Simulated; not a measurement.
This input was run:

```
crystal:
  lattice:
    - [1.7369838439, 1.0028480899, 6.2254463826]
    - [-1.7369838439, 1.0028480899, 6.2254463826]
    - [0.0, -2.0056961797, 6.2254463826]
  atoms:
    - { symbol: K, position: [1.0, 0.0, 0.0] }
    - { symbol: "Y", position: [0.5, 0.5, 0.5] }
    - { symbol: O, position: [0.2283220456, 0.2283220456, 0.2283220456] }
    - { symbol: O, position: [0.7716779544, 0.7716779544, 0.7716779544] }
kpoints:
  mp_grid: { grid: [6, 6, 6] }
  band_path:
    path:
      - [0.0, 0.0, 0.0]
      - [0.5, 0.5, 0.5]
      - [0.8160336541, 0.1839663459, 0.5]
      - [0.5, -0.1839663459, 0.1839663459]
      - [0.5, 0.0, 0.0]
      - [0.3419831729, -0.3419831729, 0.0]
      - [0.6580168271, 0.0, 0.3419831729]
      - [0.5, 0.0, 0.5]
      - [0.0, 0.5, 0.5]
    npoints: 1
hamiltonian:
  xc: hse06
scf:
  occupations: { method: fixed }
  n_extra_bands: 5
output:
  forces: true
  stress: true
  eigenvalues: true
```

Launched with:
```bash
dft run input.yaml --threads 4 --pin off --max-ram 3686MiB --backend cpu --events-out ev --progress --plain --runs-dir out
```

Predict the main features of the density of states.

There is a gap; over the k points computed it is 5.61 eV (indirect; the smallest direct gap is 5.68 eV). The upper group of valence states starts about 2.8 eV under the valence-band top, with a gap beneath it; it holds about 12 electrons a cell.

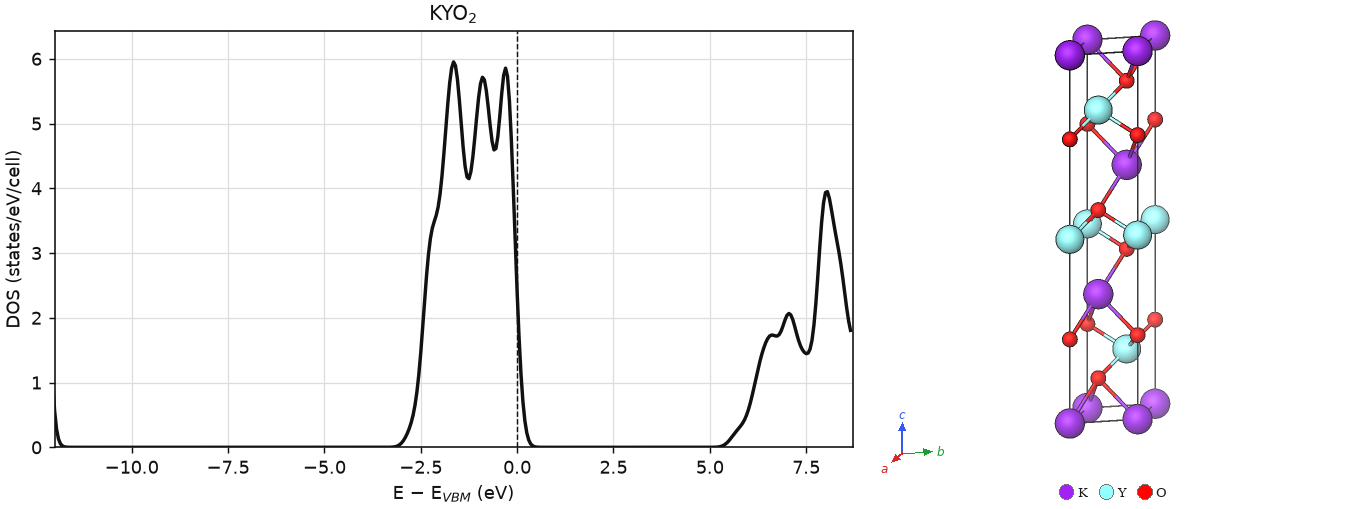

Density of states, beside the structure. Energies are counted from the top of the valence band. The curve is built from the levels of the k mesh with Gaussians 0.4 eV wide, which also blur the band edges.

The HSE06 single point behind this (4 atoms in its input) took 74 s of wall time on 4 threads (processor not recorded). The program was a development build.
